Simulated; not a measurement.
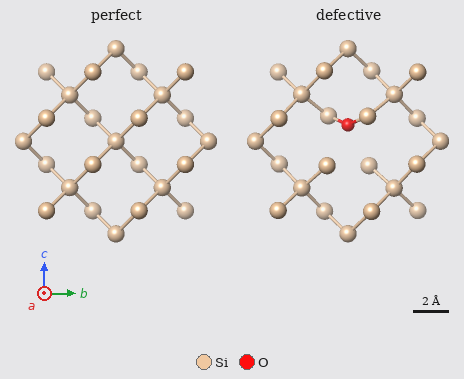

Left: perfect Si. Right: the same region with one point defect, after relaxing the atoms in a supercell of 64 sites. The picture is a ball-and-stick view of the atoms within 6.0 Å of one point, in a slice 4.2 Å thick across the line of sight, seen along the a axis.

Method: DFT, PBEsol, PAW, plane waves. Settings: plane-wave cutoff 420 eV; k-point mesh 1 × 1 × 1; mesh shifted by (0.25, 0.25, 0.25); no spin polarisation. Fermi-Dirac smearing of 0.01 eV. The axes drawn are those of the host's conventional cell.

Which defect is it?

A silicon atom is replaced by oxygen.

The charge state of the cell is 0.

How does the lattice respond?

In the host the Si atom has 4 Si at 2.35 Å; the O atom ends with 2 Si at 1.70 to 1.71 Å. Of the host's atoms, a silicon atom moves furthest from its site, by 0.33 Å. The O atom itself moves about 0.96 Å from where it was put, the exact value depending on how a shift of the host is counted.

The PBEsol relaxation behind this (64 atoms in its input) took 13 s (wall time) on one NVIDIA GB300 GPU, with 8 threads of Arm Neoverse V2. The machine was shared, and the program was a development build.
